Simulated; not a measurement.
This input was run:

```
crystal:
  lattice:
    - [3.5895904811, 0.0, 0.0]
    - [-1.7947952405, 3.1086765458, 0.0]
    - [0.0, 0.0, 5.8799973221]
  atoms:
    - { symbol: Zn, position: [0.0, 0.0, 0.0] }
    - { symbol: Zn, position: [0.0, 0.0, 0.5] }
    - { symbol: S, position: [0.3333333333, 0.6666666667, 0.25] }
    - { symbol: S, position: [0.6666666667, 0.3333333333, 0.75] }
kpoints:
  mp_grid: { grid: [12, 12, 4] }
  band_path:
    path:
      - [[0.0, 0.0, 0.0], [0.5, -1.251820421008e-17, 0.0], [0.3333333333333, 0.3333333333333, 0.0], [0.0, 0.0, 0.0], [0.0, 0.0, 0.5], [0.5, -1.251820421008e-17, 0.5], [0.3333333333333, 0.3333333333333, 0.5], [0.0, 0.0, 0.5]]
      - [[0.5, -1.251820421008e-17, 0.5], [0.5, -1.251820421008e-17, 0.0]]
      - [[0.3333333333333, 0.3333333333333, 0.5], [0.3333333333333, 0.3333333333333, 0.0]]
    npoints: 10
hamiltonian:
  xc: pbe
scf:
  occupations: { method: fermi_dirac, width: 0.02 }
  n_extra_bands: 5
output:
  forces: true
  stress: true
  eigenvalues: true
  write_density: true
  write_potential: true
  elf: true
  volumetric_format: npy
```

System: NiAs-type ZnS, space group P6_3/mmc (No. 194), 4 atoms in the cell, relaxed with r2SCAN.

Level of theory: PBE, built-in PAW set, no spin polarisation, no spin-orbit coupling, 12×12×4 k mesh, 420 eV cutoff, Fermi-Dirac smearing of 0.02 eV.

What does the calculation give for the electronic structure? The path is Γ–M–K–Γ–A–L–H–A|L–M|H–K.

The bands leave a gap. The gap along this path is 0.38 eV and indirect, from the valence-band top between Γ and M to the conduction-band bottom at K; the smallest direct gap is 1.68 eV, at Γ. The direct gaps are 3.58 eV at L, 4.05 eV at A and 4.11 eV at H.

LDA, GGA and most meta-GGA functionals understate gaps. The usual form of ZnS is wurtzite or zincblende.

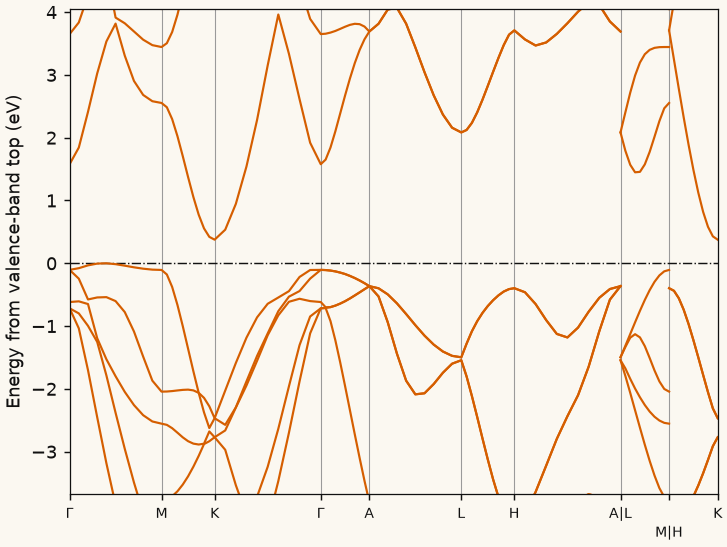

Band structure. Energies are counted from the top of the valence band.

The PBE band structure behind this (4 atoms in its input) needed 7.9 s of wall time on 2 threads of Arm Neoverse N1, with a peak memory of 0.37 GiB. The command was `dft run input.yaml --threads 2 --pin off --max-ram 2211MiB --backend cpu --events-out ev --progress --plain --runs-dir out`. The host was shared, and the program was a development build.
